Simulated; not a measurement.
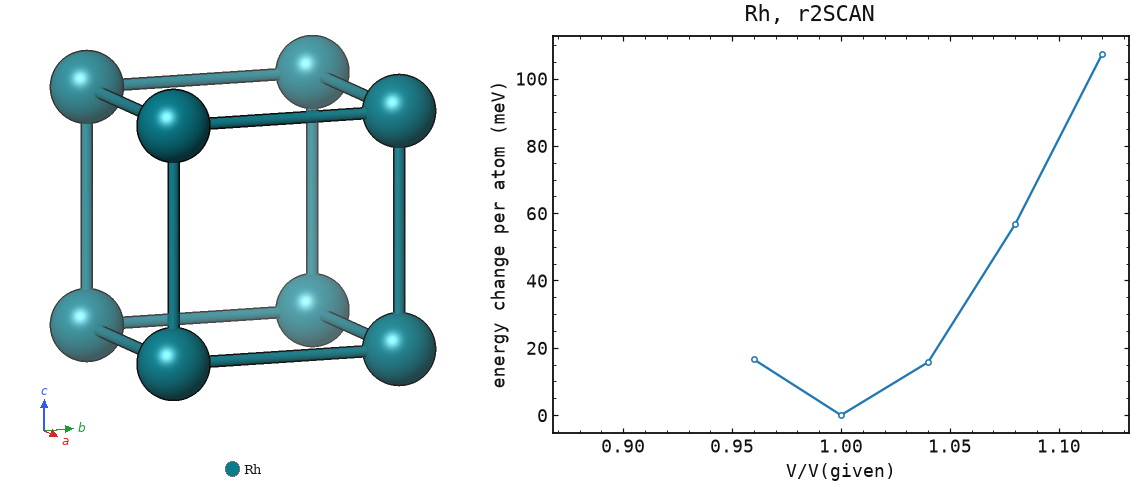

The plot gives the computed energy change per atom against V/V(given) for Rh, space group Pm-3m (No. 221). The conventional cell is drawn beside the plot.

Starting cell:
```yaml
crystal:
  lattice:
    - [2.51248, 0.00000, 0.00000]
    - [0.00000, 2.51248, 0.00000]
    - [0.00000, 0.00000, 2.51248]
  atoms:
    - { symbol: Rh, position: [0.00000, 0.00000, 0.00000] }
```

Computed with an electronic-structure code: plane-wave DFT, scalar-relativistic PAW made under PBE with cores redone for the functional, no dispersion; the given relaxed cell is scaled uniformly, energy at zero smearing counts from the unscaled cell, pressure at the given Fermi-Dirac smearing is positive in compression. Level: r2SCAN, spin-polarised.

- wave cutoff: 500 eV
- smearing width: 0.05 eV
- k mesh: 14×14×14

V(given) is 15.86 Å³/atom.

The points at V/V(given) 0.88 and 0.92 are left out of the plot. What values does the calculation give there?

```tsv
V/V(given)	energy change per atom (meV)
0.88	184
0.92	74
```

Note: search for a lower magnetic state is off.

Time and hardware: 7 timed runs behind this (r2SCAN equation of state) took 15 to 50 s of wall time each (median 18 s), on 2 threads of Arm Neoverse N1. Launch command: `dft run input.yaml --threads 2 --pin off --max-ram 6144MiB --backend cpu --events-out ev --progress --plain --runs-dir out`. The hosts were shared, and the program was a development build.
